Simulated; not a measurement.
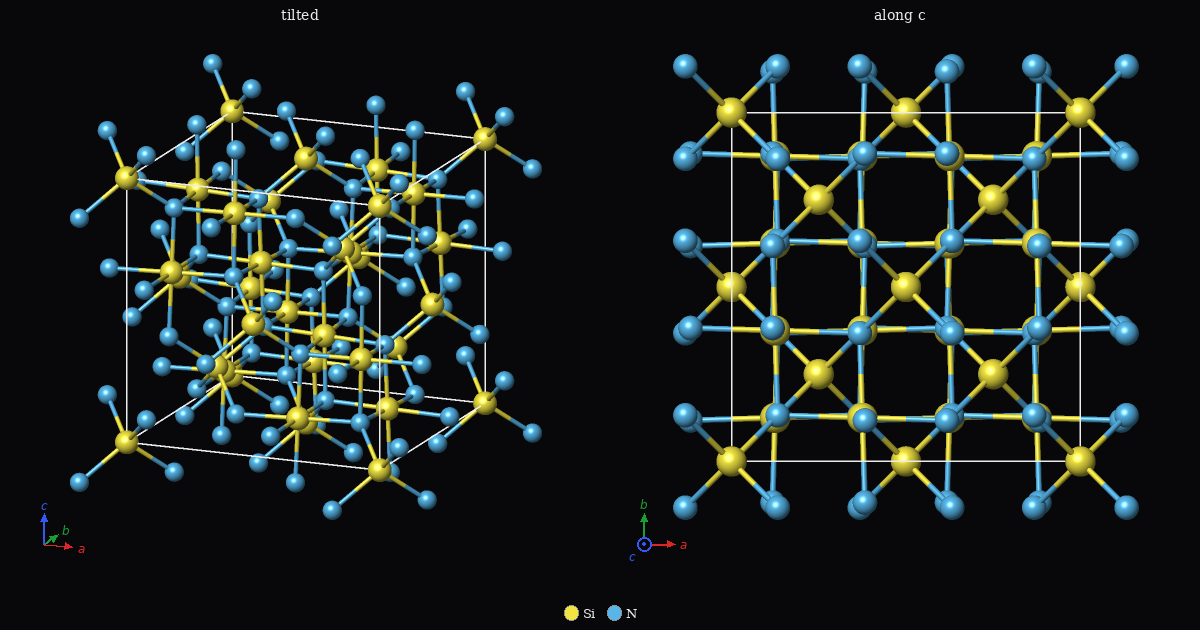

Ball-and-stick model, viewed slightly off an axis and along the c axis. Thin lines show the conventional unit cell, with boundary atoms drawn in all their periodic places. Some neighbours outside the box are added. Cell: a = 7.73 Å, b = 7.73 Å, c = 7.73 Å, α = 90.00°, β = 90.00°, γ = 90.00°.

The model was built from a generated cell, made by putting these elements into a known structure type (the compound may or may not exist in this form). The geometry was optimised with DFT, PAW plane waves, r2SCAN.

**Caption:**

The material is Si₃N₄. The atoms follow space group Fd-3m (No. 227); the Bravais lattice is face-centred cubic. Cell content 24 Si, 32 N; Z = 8. Around each N lie four Si at about 1.8 to 1.9 Å. Si takes two kinds of site: 16d with six N in an octahedral arrangement at about 1.9 Å; 8a with four N in a tetrahedral arrangement at about 1.8 Å. The bonds build a three-dimensional framework.

All computed values are from DFT, PAW plane waves, r2SCAN. Settings: an energy cutoff of 500 eV, k-points about 0.23 Å⁻¹ apart, Methfessel-Paxton smearing of 0.28 eV, no spin polarisation.

**What does the calculation say: metal or gapped?**

An insulator at this level, with a gap of 4.03 eV on the k-mesh.

**What does a Bader analysis give?**

Si +3.15 to +3.21 e; N -2.39 e.

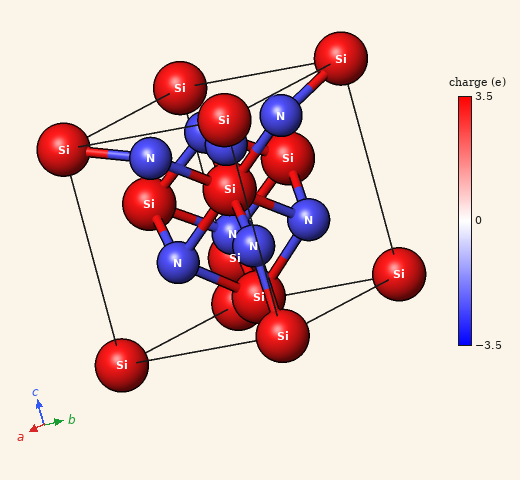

The atoms coloured by those charges. The run's cell of 14 atoms is drawn, so axes and origin can differ from the first picture.

**Does this geometry sit at a stationary point of the energy?**

Yes. All forces vanish to within 0.01 eV/Å. The pressure is 0.0 GPa, close to zero.

The run behind this (14 atoms in its input) took 2.1 min of wall time on 2 threads (processor not recorded). Launch command: `dft run input.yaml --threads 2 --pin off --max-ram 3584MiB --backend cpu --events-out ev --progress --plain --runs-dir out`. The program was a development build.
